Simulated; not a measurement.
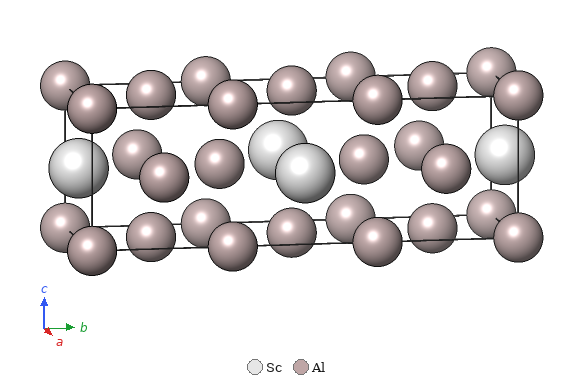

Shown here is a spheres-only view of the crystal, taken slightly off an axis. The frame is the conventional unit cell; atoms at its boundary are shown with their periodic copies. Cell: a = 4.08 Å, b = 12.33 Å, c = 4.10 Å, α = 90.00°, β = 90.00°, γ = 90.00°.

Source of the structure: a structure type filled with these elements by a generator (whether the compound takes this form wasn't checked). Earlier steps of the study, as a rule a relaxation of our own, may have changed the cell and positions, so they can lie some per cent off the listed ones. It was the input of a calculation with the program.

### What is this?

The material is ScAl₅. The lattice is base-centred orthorhombic and the space group Cmmm (No. 65). The cell has 12 atoms, namely 2 Sc, 10 Al.

The calculation used DFT PBE, scalar-relativistic, plane waves, PAW, with 420 eV cutoff, k-points about 0.16 Å⁻¹ apart, Gaussian smearing of 0.1 eV, no spin polarisation.

### Classify it as metallic or gapped, with the value.

No gap: in this calculation bands cross the Fermi level.

### Predict the Bader charges.

Sc +1.16 e; Al -0.31 to -0.14 e.

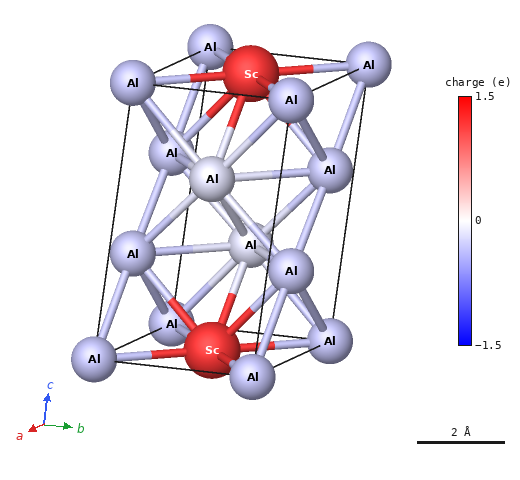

The atoms coloured by those charges. The run's cell of 6 atoms is drawn in a reduced setting, so axes and origin can differ from the first picture.

### Is this an equilibrium geometry for the method given?

Yes. All forces vanish to within 0.01 eV/Å. The pressure is 0.0 GPa, close to zero.

Time and hardware: the PBE single point behind this (6 atoms in its input) needed 3.3 min (wall time) on one thread of AMD EPYC (Zen 3), with a peak memory of 0.83 GiB. Launch command: `dft run input.yaml --threads 1 --pin off --max-ram 2560MiB --backend cpu --events-out ev --progress --plain --runs-dir out`. The host was shared, and the program was a development build.
